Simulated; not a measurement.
Al$_{48}$N$_{47}$: several calculations on one system

**1. Relaxation**

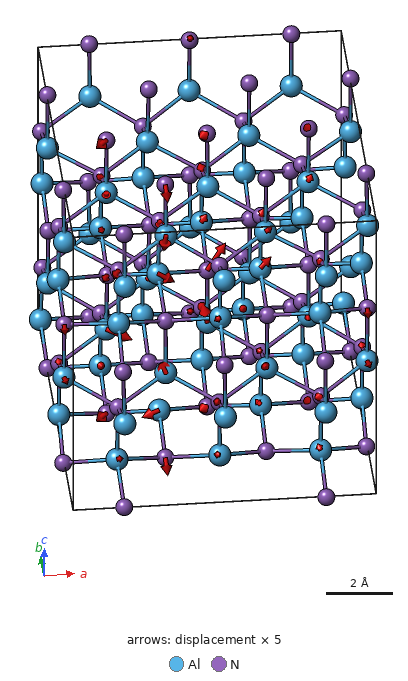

This is a relaxation of a defect cell of composition Al₄₈N₄₇ (cell charge −1). The starting structure is drawn; red arrows show the displacements, 5 times their true length.

Style: ball-and-stick. Shown: the cell of the calculation (origin shifted), from a free direction.

These are results of DFT, PBEsol, PAW, plane waves, not measurements. Set-up: plane-wave cutoff 420 eV; k-point mesh 1 × 1 × 1; mesh shifted by (0.25, 0.25, 0.25); no spin polarisation; atoms relaxed in a fixed cell; force threshold 0.03 eV/Å; at most 80 steps.

### Describe the change and its energy.

Over 6 geometry steps the energy falls by 1.991 eV per cell of the calculation. Largest force component: 2.1 eV/Å at the start, 0.019 eV/Å at the end. The atom that moves furthest is an N atom (0.21 Å along [2 1 3]). By element the largest moves are N 0.21 Å, Al 0.18 Å. The cell stays as it was. Among the contacts that change: Al–N 1.790 → 1.897 Å, Al–N 1.863 → 1.946 Å, Al–N 1.920 → 1.841 Å, Al–N 1.834 → 1.900 Å. Among the angles between lasting bonds that change: Al–N–Al 106.4° → 94.6°, N–Al–N 109.4° → 117.3°, Al–N–Al 107.1° → 99.5°. Cost: 9.9 s on 1 × NVIDIA GB300 Max-Q with 8 threads of Arm Neoverse-V2, peak memory 2 GiB.

Limits of the set-up: the cell is charged, on a uniform background, and energies carry no finite-size correction.

**2. Relaxation**

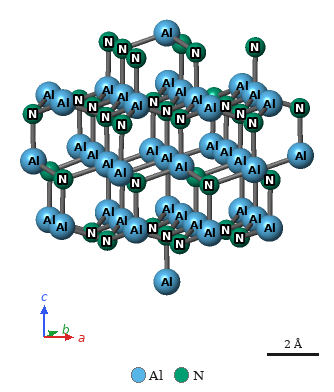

A defect cell of composition Al48N47, before the relaxation. A ball-and-stick model of the atoms within 5.8 Å of the atom that moves most (axes of the cell of the calculation), seen slightly off an axis.

The calculation used DFT, PBEsol, PAW, plane waves.

Set-up: plane-wave cutoff 420 eV; k-point mesh 1 × 1 × 1; mesh shifted by (0.25, 0.25, 0.25); collinear spin; atoms relaxed in a fixed cell; force threshold 0.03 eV/Å; at most 80 steps.

```xyz
95
Lattice="9.3414 0.0000 0.0000 0.0000 10.7866 0.0000 0.0000 0.0000 9.9671" Properties=species:S:1:pos:R:3 pbc="T T T"
Al    1.5276    0.8971    2.4929
Al    1.5798    0.8949    7.4612
Al    0.0139    3.5892    2.4356
Al    9.3395    3.6179    7.4328
Al    4.6721    0.9207    2.4594
Al    4.6972    0.9262    7.4522
Al    3.0803    3.6125    2.4895
Al    3.1282    3.5937    7.4685
Al    1.5536    6.2681    2.5126
Al    1.5349    6.2776    7.4372
Al    0.0079    8.9701    2.4765
Al    9.3193    8.9720    7.4560
Al    7.7795    0.9309    2.4571
Al    7.8129    0.8931    7.4596
Al    6.2471    3.5842    2.4590
Al    6.2637    3.6071    7.4638
Al    4.6448    6.2646    2.4736
Al    4.6131    6.3171    7.4289
Al    3.1025    9.0195    2.4354
Al    3.1103    8.9938    7.4751
Al    7.7743    6.2663    2.4673
Al    7.7619    6.2776    7.4519
Al    6.2324    8.9682    2.4777
Al    6.2241    9.0351    7.4572
Al    9.3373    1.8116    4.9645
Al    0.0068    1.7902    9.9506
Al    3.1405    1.7916    4.9512
Al    3.1452    1.8102    9.9552
Al    1.5328    4.5156    5.0050
Al    1.5516    4.4988    9.9521
Al    0.0074    7.2376    4.9803
Al    9.3263    7.1799    9.9250
Al    6.2445    1.8394    4.9666
Al    6.2009    1.7983    0.0157
Al    4.6726    4.5084    4.9719
Al    4.6797    4.4859    0.0281
Al    3.0980    7.1796    4.9445
Al    3.1053    7.1751    9.9363
Al    1.5700    9.8877    4.9765
Al    1.5608    9.8657    9.9262
Al    7.7848    4.4668    4.9748
Al    7.7383    4.4718    9.9457
Al    6.2201    7.1619    5.0015
Al    6.2365    7.1951    9.9390
Al    4.6429    9.9050    4.9250
Al    4.6402    9.8691    9.9513
Al    7.7907    9.8974    4.9475
Al    7.7730    9.9117    9.9605
N     0.0107    1.8014    1.8651
N     9.3187    1.7827    6.8521
N     3.1236    1.8115    1.8947
N     3.0849    1.7912    6.8485
N     1.5096    4.4916    1.8888
N     1.5454    4.5210    6.9236
N     0.0105    7.2130    1.8722
N     9.3370    7.1892    6.8862
N     6.2112    1.7549    1.8722
N     6.2197    1.8227    6.8726
N     4.6601    4.5121    1.8734
N     4.6671    4.5044    6.8653
N     3.1135    7.1909    1.8607
N     3.1393    7.1877    6.9067
N     1.5641    9.8883    1.8794
N     1.5933    9.9092    6.8783
N     7.7686    4.4939    1.9156
N     7.7995    4.5037    6.8712
N     6.2146    7.2207    1.8915
N     6.2182    7.2084    6.8663
N     4.6881    9.8874    1.8874
N     4.7224    9.9141    6.8769
N     7.7843    9.8901    1.9078
N     7.8088    9.9145    6.9114
N     1.5886    0.8949    4.3873
N     1.5478    0.9046    9.3564
N     0.0319    3.6407    4.3702
N     0.0232    3.6232    9.3909
N     4.6772    0.8888    4.3583
N     4.6836    0.8837    9.3500
N     3.1135    3.6234    4.3825
N     3.1272    3.5821    9.4002
N     1.5659    6.2998    4.3531
N     1.5688    6.2942    9.3524
N     9.3130    8.9695    4.3880
N     9.3177    8.9964    9.3870
N     7.7677    0.9233    4.3760
N     7.7853    0.8646    9.3577
N     6.2340    3.6084    4.3708
N     6.2369    3.5936    9.3626
N     4.6634    6.2853    9.3731
N     3.1139    8.9603    4.3769
N     3.1401    8.9904    9.3743
N     7.7939    6.2860    4.3880
N     7.7816    6.2800    9.3604
N     6.2304    9.0020    4.3479
N     6.2472    9.0129    9.3527
```

> What does the optimiser find from here?

Over 6 geometry steps the energy falls by 1.372 eV per cell of the calculation. The largest force component goes from 1.9 to 0.0099 eV/Å. The largest move is that of Al35, 0.11 Å along [3 1 1]. Largest moves by element: Al 0.11 Å, N 0.11 Å. The lattice vectors keep their values. Among the contacts that change: Al18–N62 1.790 → 1.897 Å, Al36–N59 1.846 → 1.921 Å, Al20–N70 1.950 → 1.886 Å, Al9–N81 1.841 → 1.905 Å. Among the angles between lasting bonds that change: Al35–N87–Al41 111.2° → 106.2°, N62–Al10–N82 104.9° → 109.6°, N59–Al17–N67 111.4° → 107.0°. The run took 16 s on 1 × NVIDIA GB300 Max-Q with 8 threads of Arm Neoverse-V2, peak memory 2 GiB.

Step by step:

```tsv
step	E − E(0), meV/atom	largest force component, eV/Å
0	0.00	1.8891
1	-9.76	1.0440
2	-13.98	0.1984
3	-14.28	0.1182
4	-14.41	0.0527
5	-14.43	0.0408
6	-14.44	0.0099
```

The end point in the same view:

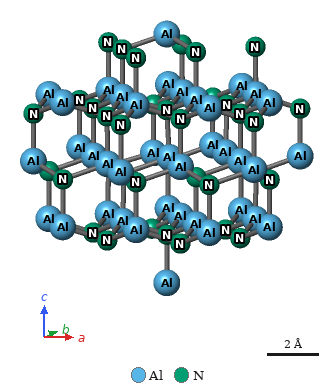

**3. Defect**

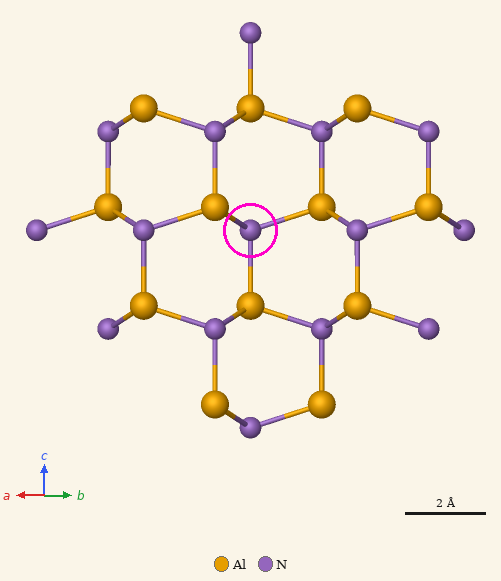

Perfect AlN. A ball-and-stick model of the atoms within 5.4 Å of one point, in a slice 5.0 Å thick across the line of sight, seen along [110].

All numbers below come from an electronic-structure code, DFT, PBEsol, PAW, plane waves. Set-up: plane-wave cutoff 420 eV; k-point mesh 1 × 1 × 1; mesh shifted by (0.25, 0.25, 0.25); no spin polarisation. Fermi-Dirac smearing of 0.01 eV. A uniform background neutralises the charged cell. The axes drawn are those of the host's conventional cell.

A nitrogen atom is taken out (a vacancy) at the ringed place, in charge state +3. The supercell has 96 sites, and the atoms are relaxed at the host's cell.

> Predict the relaxed surroundings of the defect.

Around the empty N site the host had 4 Al at 1.89 to 1.91 Å; after relaxation the nearest atoms are 4 Al at 2.28 to 2.55 Å. Of the host's atoms, an aluminium atom moves furthest from its site, by 0.64 Å.

The relaxed defect, seen from the same direction:

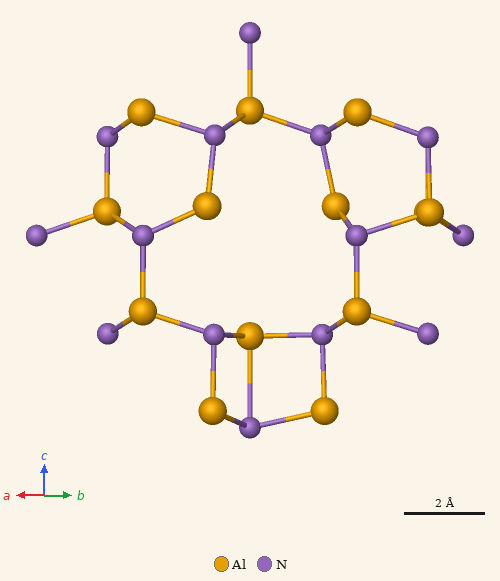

Limits of the set-up: the cell is charged, on a uniform background, and energies carry no finite-size correction.

**4. Defect**

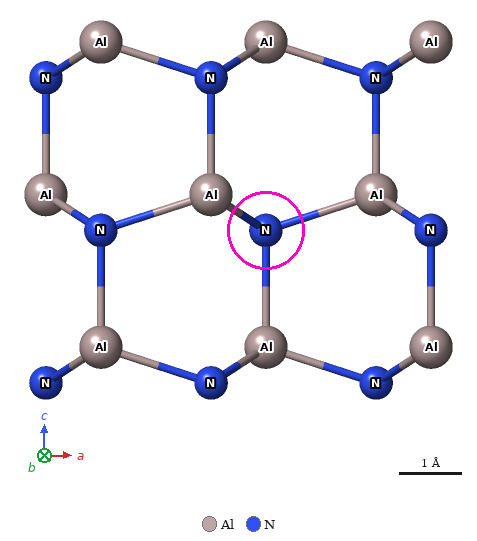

Perfect AlN. A ball-and-stick model of the atoms within 4.6 Å of one point, in a slice 4.2 Å thick across the line of sight, seen along the b axis.

The calculation used DFT, PBEsol, PAW, plane waves. Set-up: plane-wave cutoff 420 eV; k-point mesh 1 × 1 × 1; mesh shifted by (0.25, 0.25, 0.25); collinear spin. Fermi-Dirac smearing of 0.01 eV. The axes drawn are those of the host's conventional cell.

A nitrogen atom is taken out (a vacancy) at the ringed place, in charge state 0. The supercell has 96 sites, and the atoms are relaxed at the host's cell.

> How do the neighbours respond?

Around the empty N site the host had 4 Al at 1.89 to 1.91 Å; after relaxation the nearest atoms are 4 Al at 1.84 to 1.92 Å. Of the host's atoms, an aluminium atom moves furthest from its site, by 0.12 Å. The cell's net moment is 1.00 μB.

The relaxed defect, seen from the same direction:

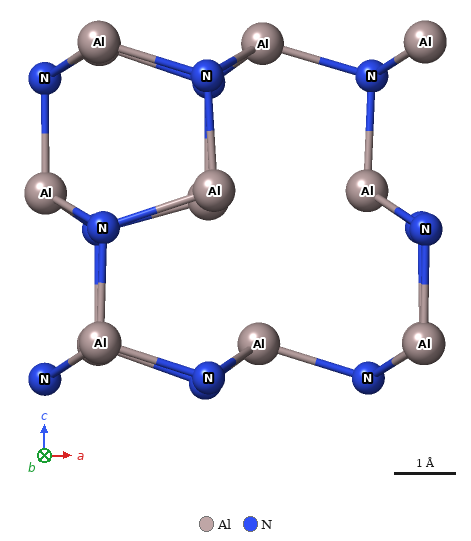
